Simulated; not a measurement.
System: CaSnO₃, space group Pm-3m (No. 221) (cell built by us, not taken from a database).

Input file:
```
crystal:
  lattice:
    - [4.0193107201, 0.0, 0.0]
    - [0.0, 4.0193107201, 0.0]
    - [0.0, 0.0, 4.0193107201]
  atoms:
    - { symbol: Ca, position: [0.0, 0.0, 0.0] }
    - { symbol: Sn, position: [0.5, 0.5, 0.5] }
    - { symbol: O, position: [0.5, 0.5, 0.0] }
    - { symbol: O, position: [0.5, 0.0, 0.5] }
    - { symbol: O, position: [0.0, 0.5, 0.5] }
kpoints:
  mp_grid: { grid: [6, 6, 6] }
hamiltonian:
  xc: pbesol
scf:
  occupations: { method: fixed }
phonons:
  method: dfpt
  dielectric: true
  qpoints: [[0, 0, 0]]
  rigid_motions: translations
```

Run as:
```bash
dft run input.yaml --threads 2 --pin off --max-ram 20275MiB --backend cpu --events-out ev --progress --plain --runs-dir out
```

Method: Born effective charges by linear response at the zone centre, in units of the proton charge, Cartesian axes of the given cell; DFT, PBEsol, plane waves, PAW. Level: PBEsol, no spin polarisation.

periodic directions 3; potentials PAW; wave cutoff 420 eV; k mesh 6×6×6.

What does the calculation give for the mean Born effective charge of each atom? The cases: Ca; Sn; O 1; O 2; O 3.

The largest in size is that of Sn, 4.15 e, and the charges add up to 0.00 e. O 1, O 2 and O 3 are equally anisotropic; for O 1: its diagonal components run from −3.26 to −1.75 e.

| atom | mean Born effective charge (e) | Born charge xx (e) | Born charge zz (e) |
| --- | --- | --- | --- |
| Ca | 2.623 | 2.623 | 2.623 |
| Sn | 4.146 | 4.146 | 4.146 |
| O 1 | −2.256 | −1.755 | −3.258 |
| O 2 | −2.256 | −1.755 | −1.755 |
| O 3 | −2.256 | −3.258 | −1.755 |

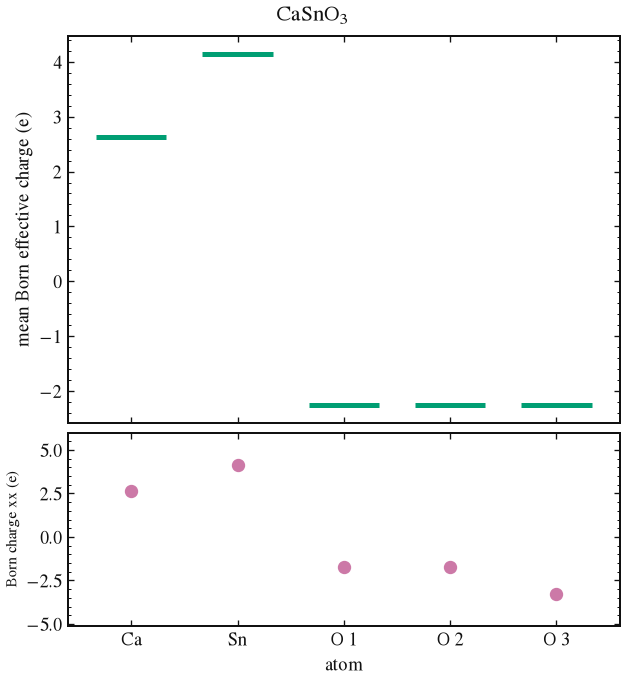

Note: response not fully shown to be converged on the k mesh.

The PBEsol phonon run behind this took 39 s on 2 threads of AMD EPYC 7R13 (Zen 3), with a peak memory of 1 GiB. The host was shared, and the program was a development build.
